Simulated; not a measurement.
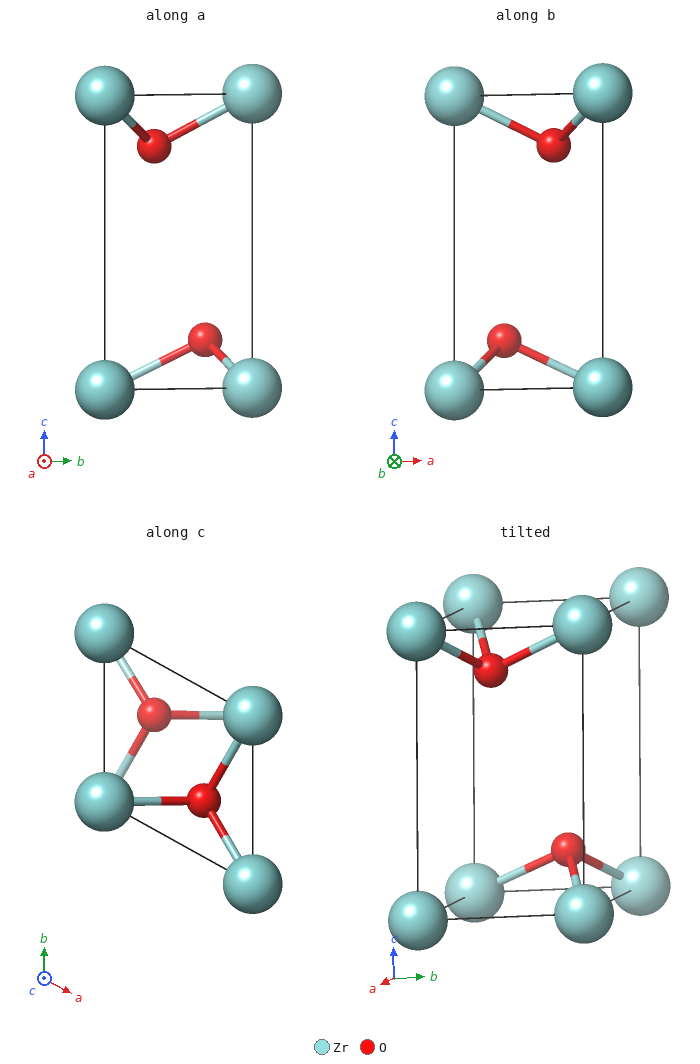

We look at a ball-and-stick model of the crystal along the a axis, along the b axis, along the c axis and slightly off an axis. Atoms at the boundary of the unit cell (the box) are drawn once for each face, edge or corner they touch.

Lattice parameters: a = 3.259 Å, b = 3.237 Å, c = 5.656 Å, α = 89.80°, β = 89.05°, γ = 119.01°. Put a along x and b in the xy plane.

Question: Give the structure in the form of a POSCAR file, with free fractional coordinates to two decimals.

Answer:
```
Zr O
1.0
     3.259    0.000    0.000
    -1.570    2.831    0.000
     0.094    0.075    5.655
Zr O
1 2
Direct
  0.00 0.00 0.00
  0.34 0.68 0.17
  0.67 0.34 0.83
```

Origin of the cell: a structure type filled with these elements by a generator (whether the compound takes this form wasn't checked). The cell was then strained or its atoms displaced on purpose. An electronic-structure calculation with the program was run on it.

Time and hardware: the PBE single point behind this (3 atoms in its input) needed 19 s of wall time on 2 threads of Arm Neoverse V1, with a peak memory of 0.64 GiB. The host was shared, and the program was a development build.
